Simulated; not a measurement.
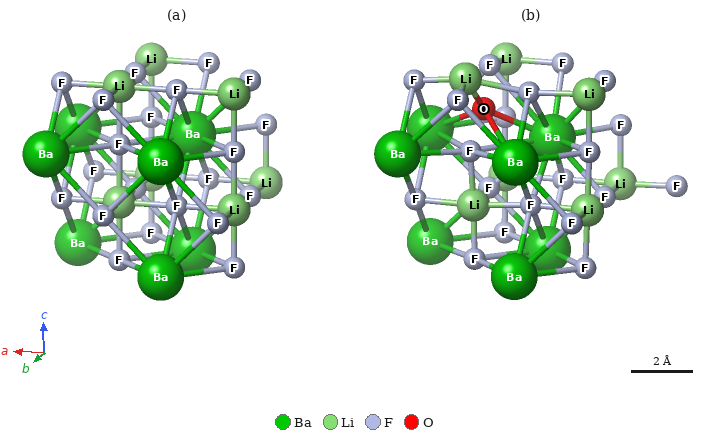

Left: perfect BaLiF₃. Right: the same region with a pair of point defects, after relaxing the atoms in a supercell of 40 sites. The picture is a ball-and-stick view of the atoms within 5.0 Å of one point, seen from a free direction.

Method: DFT, PBEsol, PAW, plane waves. (plane-wave cutoff 420 eV; k-point mesh 1 × 1 × 1; mesh shifted by (0.25, 0.25, 0.25); collinear spin) Fermi-Dirac smearing of 0.01 eV. A uniform background neutralises the charged cell. The axes drawn are those of the host's conventional cell.

### What kind of defect was made?

A fluorine atom is replaced by oxygen and an extra fluorine atom is put between the host's atoms (an interstitial), the two sites 3.4 Å apart.

The charge state of the cell is +1.

### How does the lattice respond?

In the host the F atom has 2 Li at 1.98 Å; the O atom ends with 2 F at 1.67 to 1.71 Å, 1 Li at 1.80 Å. The F atom starts with 4 F at 1.98 Å, 2 Ba at 1.98 Å around its place and ends with 2 Li at 2.00 to 2.02 Å. Of the host's atoms, a fluorine atom moves furthest from its site, by 2.77 Å. The O atom itself moves about 1.36 Å from where it was put, the exact value depending on how a shift of the host is counted. The F atom itself moves about 1.98 Å from where it was put, the exact value depending on how a shift of the host is counted. The cell's net moment is 1.00 μB.

Limits of the set-up: the periodic images lie only 7.9 Å apart, so the values are limited by the cell's size; the cell is charged, on a uniform background, and energies carry no finite-size correction.

Time and hardware: the PBEsol relaxation behind this (41 atoms in its input) needed 29 s of wall time on one NVIDIA GB200 GPU, with 8 threads of Arm Neoverse V2. The command was `dft run in.yaml --threads 8 --pin off --max-ram 118750MiB --runs-dir r --events-out ev --progress --plain --backend cuda --devices 0, --max-vram 170GiB`. The machine was shared with other jobs. The program was a development build.
